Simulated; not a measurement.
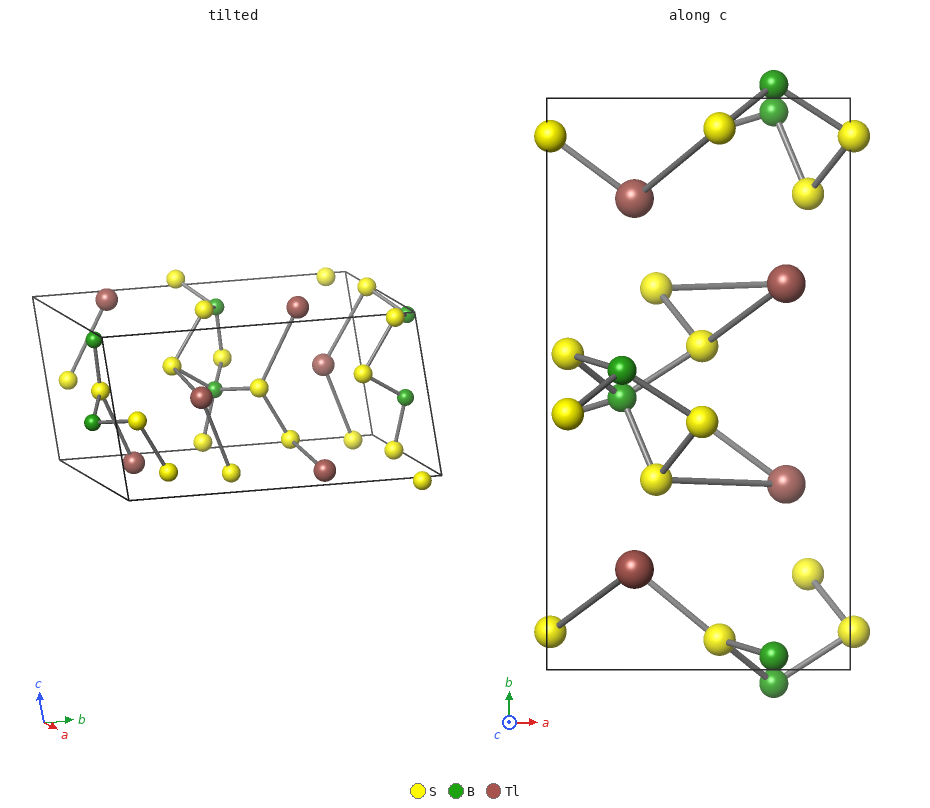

Drawn in the ball-and-stick manner and seen slightly off an axis and along the c axis. The lines enclose the conventional unit cell; boundary atoms appear with their images. Cell: a = 6.92 Å, b = 11.57 Å, c = 5.89 Å, α = 90.00°, β = 117.31°, γ = 90.00°.

Note that this is a generated cell, made by putting these elements into a known structure type (the compound may or may not exist in this form), and that it hasn't been relaxed. The program was used for an electronic-structure calculation on it.

Describe the arrangement of the atoms.

Formula: TlBS₃. Space group Cc (No. 9), lattice base-centred monoclinic. It has 20 atoms to the cell (4 Tl, 4 B, 12 S). Within bonding distance, the neighbour counts come to Tl 4, B 4 and S 3 to 4 (mean 3.3).

Computational set-up: DFT, PAW plane waves, PBE, wavefunction cutoff 420 eV, k-points about 0.26 Å⁻¹ apart, Fermi-Dirac smearing of 0.025 eV, no spin polarisation.

What does the calculation say: metal or gapped?

A semiconductor at this level, with a gap of 1.15 eV on the k-mesh.

What charge does Bader's analysis assign to each element?

Tl +0.63 e; B +1.26 e; S -0.90 to -0.47 e.

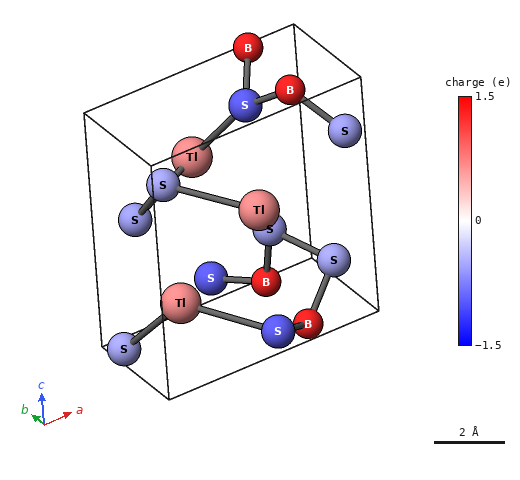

The atoms coloured by those charges. The run's cell of 10 atoms is drawn, so axes and origin can differ from the first picture.

Is the structure in equilibrium?

No. The largest force is 1.60 eV/Å, on S. The pressure is -1.8 GPa, so the cell would contract. The stress isn't hydrostatic: its largest component is 3.0 GPa in size.

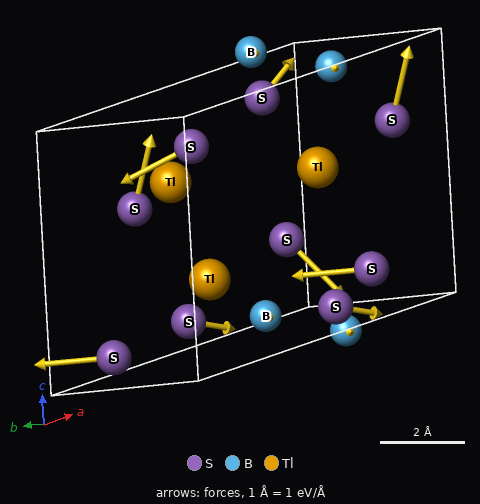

The forces as arrows. The run's cell of 10 atoms is drawn, so axes and origin can differ from the first picture.

Time and hardware: the run behind this (10 atoms in its input) took 2.9 min of wall time on one thread (processor not recorded). The program was a development build.
